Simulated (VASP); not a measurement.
# Band-structure calculation, with input and output: Si (part 2 of 2)

The same run, continued: Si (Fd-3m, 2 atoms in the cell); DFT, PBE, plane waves, PAW (VASP 6.6.1); cutoff 520 eV, 8×8×8 k-mesh, Fermi–Dirac smearing of 0.02 eV. The structure was built on a prototype by a generator. The geometry comes from this level: r2SCAN (a point of a series of strains). It belongs to a series of runs on one base structure; here: hydrostatic strain +4.0%.

Geometry of the input (Å; fractional positions):
```
0.0000  2.8310  2.8310
2.8310  0.0000  2.8310
2.8310  2.8310  0.0000
Si 0.0000  0.0000  0.0000
Si 0.2500  0.2500  0.2500
```

Parts of OUTCAR, continued
```
 k-point    13 :       0.2500    0.2500    0.0000
  band No.  band energies     occupation
      1      -5.5427      2.00000
      2       1.0765      2.00000
      3       2.9676      2.00000
      4       2.9676      2.00000
      5       5.8671      0.00000
      6       7.6971      0.00000
      7       9.9827      0.00000
      8       9.9827      0.00000
      9      11.6435      0.00000
     10      13.3853      0.00000
     11      15.2735      0.00000

 k-point    14 :       0.3750    0.2500    0.0000
  band No.  band energies     occupation
      1      -4.9108      2.00000
      2      -0.1942      2.00000
      3       2.2714      2.00000
      4       2.6782      2.00000
      5       6.0771      0.00000
      6       7.5212      0.00000
      7      10.1132      0.00000
      8      10.5184      0.00000
      9      13.6132      0.00000
     10      14.2823      0.00000
     11      15.5818      0.00000

 k-point    15 :       0.5000    0.2500    0.0000
  band No.  band energies     occupation
      1      -4.1048      2.00000
      2      -1.4468      2.00000
      3       1.4981      2.00000
      4       2.6746      2.00000
      5       6.2452      0.00000
      6       8.9313      0.00000
      7       9.8288      0.00000
      8      10.2800      0.00000
      9      14.0816      0.00000
     10      14.7064      0.00000
     11      16.1150      0.00000

 k-point    16 :      -0.3750    0.2500    0.0000
  band No.  band energies     occupation
      1      -3.9392      2.00000
      2      -1.6591      2.00000
      3       1.1028      2.00000
      4       2.9527      2.00000
      5       6.5039      0.00000
      6       9.6853      0.00000
      7       9.8642      0.00000
      8      11.1652      0.00000
      9      11.9186      0.00000
     10      12.4174      0.00000
     11      16.6214      0.00000

 k-point    17 :      -0.2500    0.2500    0.0000
  band No.  band energies     occupation
      1      -4.6972      2.00000
      2      -0.6458      2.00000
      3       1.3421      2.00000
      4       3.4427      2.00000
      5       6.9595      0.00000
      6       9.1606      0.00000
      7       9.4622      0.00000
      8      10.1602      0.00000
      9      11.1156      0.00000
     10      13.5950      0.00000
     11      16.3583      0.00000

 k-point    18 :       0.3750    0.3750    0.0000
  band No.  band energies     occupation
      1      -4.3693      2.00000
      2      -0.9510      2.00000
      3       2.3211      2.00000
      4       2.3211      2.00000
      5       5.4317      0.00000
      6       6.3444      0.00000
      7      12.0453      0.00000
      8      12.0453      0.00000
      9      13.9790      0.00000
     10      14.7642      0.00000
     11      16.8918      0.00000

 k-point    19 :       0.5000    0.3750    0.0000
  band No.  band energies     occupation
      1      -3.5752      2.00000
      2      -1.9286      2.00000
      3       1.6225      2.00000
      4       2.2503      2.00000
      5       5.7122      0.00000
      6       6.6776      0.00000
      7      12.2346      0.00000
      8      12.3226      0.00000
      9      14.5325      0.00000
     10      14.9329      0.00000
     11      16.1321      0.00000

 k-point    20 :      -0.3750    0.3750    0.0000
  band No.  band energies     occupation
      1      -3.2209      2.00000
      2      -2.2619      2.00000
      3       0.8891      2.00000
      4       2.4778      2.00000
      5       5.9827      0.00000
      6       8.6375      0.00000
      7      11.5562      0.00000
      8      11.9627      0.00000
      9      12.0861      0.00000
     10      12.9764      0.00000
     11      17.9047      0.00000

 k-point    21 :       0.5000    0.5000    0.0000
  band No.  band energies     occupation
      1      -2.8067      2.00000
      2      -2.8067      2.00000
      3       2.0988      2.00000
      4       2.0988      2.00000
      5       5.5594      0.00000
      6       5.5594      0.00000
      7      13.7025      0.00000
      8      13.7025      0.00000
      9      15.2147      0.00000
     10      15.2147      0.00000
     11      16.2227      0.00000

 k-point    22 :       0.3750    0.2500    0.1250
  band No.  band energies     occupation
      1      -5.3248      2.00000
      2       0.4303      2.00000
      3       2.2543      2.00000
      4       3.3541      2.00000
      5       7.0375      0.00000
      6       8.0204      0.00000
      7       8.8737      0.00000
      8       9.7655      0.00000
      9      11.9560      0.00000
     10      14.1006      0.00000
     11      14.9847      0.00000

 k-point    23 :       0.5000    0.2500    0.1250
  band No.  band energies     occupation
      1      -4.5443      2.00000
      2      -0.9391      2.00000
      3       1.6743      2.00000
      4       2.9295      2.00000
      5       7.3728      0.00000
      6       8.0253      0.00000
      7       9.3936      0.00000
      8      10.2358      0.00000
      9      13.1143      0.00000
     10      13.7438      0.00000
     11      16.0356      0.00000

 k-point    24 :      -0.3750    0.2500    0.1250
  band No.  band energies     occupation
      1      -3.9927      2.00000
      2      -1.7419      2.00000
      3       1.5333      2.00000
      4       2.7361      2.00000
      5       7.4043      0.00000
      6       7.8283      0.00000
      7      10.1342      0.00000
      8      11.4779      0.00000
      9      11.4880      0.00000
     10      14.7557      0.00000
     11      15.4913      0.00000

 k-point    25 :       0.5000    0.3750    0.1250
  band No.  band energies     occupation
      1      -4.2005      2.00000
      2      -1.1477      2.00000
      3       1.6798      2.00000
      4       2.2179      2.00000
      5       6.6116      0.00000
      6       7.3092      0.00000
      7       9.9716      0.00000
      8      11.9985      0.00000
      9      14.0687      0.00000
     10      14.2052      0.00000
     11      16.3984      0.00000

 k-point    26 :      -0.3750    0.3750    0.1250
  band No.  band energies     occupation
      1      -3.4449      2.00000
      2      -2.0056      2.00000
      3       1.0828      2.00000
      4       2.0445      2.00000
      5       7.0308      0.00000
      6       8.8093      0.00000
      7       9.5247      0.00000
      8      11.5140      0.00000
      9      12.5075      0.00000
     10      14.9831      0.00000
     11      15.9546      0.00000

 k-point    27 :      -0.2500    0.3750    0.1250
  band No.  band energies     occupation
      1      -3.7559      2.00000
      2      -1.6732      2.00000
      3       0.9407      2.00000
      4       2.3686      2.00000
      5       7.4390      0.00000
      6       8.9785      0.00000
      7       9.5423      0.00000
      8      11.2201      0.00000
      9      11.9316      0.00000
     10      13.3127      0.00000
     11      17.6854      0.00000

 k-point    28 :      -0.3750    0.5000    0.1250
  band No.  band energies     occupation
      1      -2.7513      2.00000
      2      -2.7513      2.00000
      3       1.6410      2.00000
      4       1.6410      2.00000
      5       6.6690      0.00000
      6       6.6690      0.00000
      7      11.8929      0.00000
      8      11.8929      0.00000
      9      14.4870      0.00000
     10      14.4870      0.00000
     11      16.5808      0.00000

 k-point    29 :      -0.2500    0.5000    0.2500
  band No.  band energies     occupation
      1      -2.6918      2.00000
      2      -2.6918      2.00000
      3       1.2829      2.00000
      4       1.2829      2.00000
      5       8.9023      0.00000
      6       8.9023      0.00000
      7       9.1796      0.00000
      8       9.1796      0.00000
      9      14.4474      0.00000
     10      14.4474      0.00000
     11      16.7042      0.00000

  Total       -2.0896381     -2.0896381     -2.0896381     -0.0000000      0.0000000      0.0000000
  in kB      -73.7785955    -73.7785955    -73.7785955     -0.0000000      0.0000000      0.0000000
  external PRESSURE =     -73.7785955 kB  Pullay stress =       0.0000000 kB

 POSITION                                       TOTAL-FORCE (eV/Angst)
 -----------------------------------------------------------------------------------
      0.00000      0.00000      0.00000        -0.000000     -0.000000     -0.000000
      1.41550      1.41550      1.41550         0.000000      0.000000      0.000000
 -----------------------------------------------------------------------------------
    total drift:                               -0.000000     -0.000000     -0.000000

  FREE ENERGIE OF THE ION-ELECTRON SYSTEM (eV)
  ---------------------------------------------------
  free  energy   TOTEN  =       -10.7326575122 eV

  energy  without entropy=      -10.7326575122  energy(sigma->0) =      -10.73265751
```

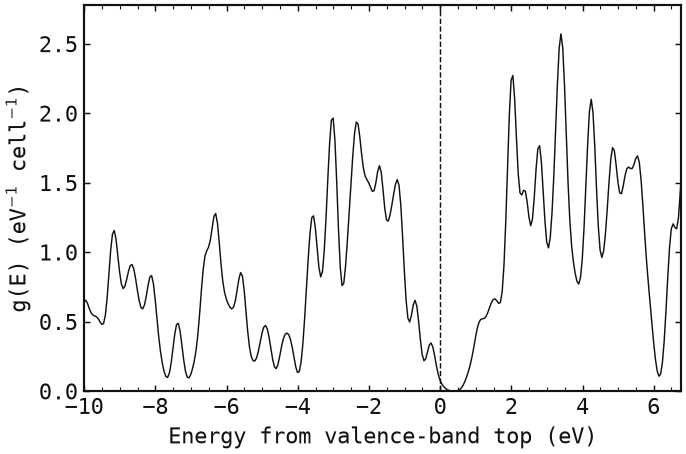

Fig. 1: Density of states (the curve is built from the levels of the k mesh with Gaussians 0.3 eV wide, which also blur the band edges), with energies from the valence-band top. There is a gap of 0.77 eV on the k-point mesh. Small ripples come from the finite k-point mesh.

Results in brief

```tsv
quantity	value
outcome	converged
space group (tolerance 0.01 Å)	Fd-3m (227)
electrons treated	8
free energy	−10.7327 eV
Fermi energy	5.026 eV
band gap	0.77 eV
pressure	−7.38 GPa
largest force (length of the vector)	under 0.001 eV/Å
wall time	19 s
peak memory	0.17 GiB
```

The cell is under a tension of 7.4 GPa at this level, so it is not at its volume of zero pressure.

Hardware: one MPI rank of Intel Xeon Platinum 8488C. The host was shared with other jobs.
